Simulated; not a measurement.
Structure (in its standard cell), the end point of a relaxation with DFT, PAW plane waves, r2scan; the starting structure was generated, so it need not be a known form of this composition:

Space group Pm-3m (No. 221). a = 3.173 Å, b = 3.173 Å, c = 3.173 Å, α = 90.00°, β = 90.00°, γ = 90.00°
```json
{"atom": "Al", "site": "1a", "symmetry": "m-3m", "x": "0.0000", "y": "0.0000", "z": "0.0000"}
{"atom": "Ti", "site": "1b", "symmetry": "m-3m", "x": "0.5000", "y": "0.5000", "z": "0.5000"}
```

Q: Predict the [001] zone-axis pattern (100 kV, kinematic, B = 0.3 Å²).

A: The spots form a square net with both shortest vectors at d = 3.17 Å, 90.0° apart. They are 1 0 0 and 0 1 0. The pattern has symmetry 4mm. No reflection of this zone is absent.

Strongest reflections with d > 0.97 Å, one of each family (|F|² from tabulated Gaussian fits of the electron scattering factors, times a small damping for the curvature of the Ewald sphere):

| hkl | d (Å) | I (strongest = 100) |
| --- | --- | --- |
| 1 1 0 | 2.244 | 100 |
| 2 0 0 | 1.586 | 43 |
| 2 2 0 | 1.122 | 17 |
| 3 1 0 | 1.003 | 12 |
| 1 0 0 | 3.173 | 8 |
| 2 1 0 | 1.419 | 3 |

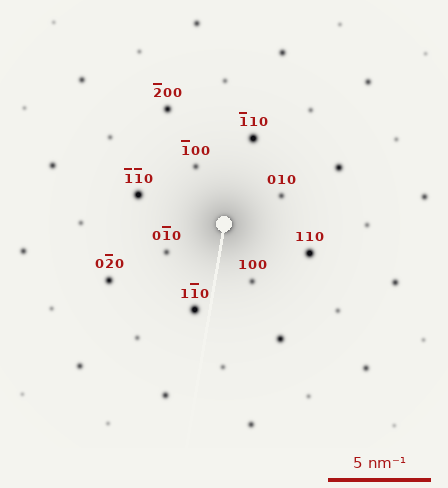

Calculated pattern, seen from the source side with [001] pointing towards the source.

Run time: the run behind this (2 atoms in its input) needed 15 s on 2 threads of Arm Neoverse V1, with a peak memory of 0.39 GiB. The command was `dft run input.yaml --threads 2 --pin off --max-ram 2560MiB --backend cpu --events-out ev --progress --plain --runs-dir out`. The host was shared with other jobs. The program was a development build.
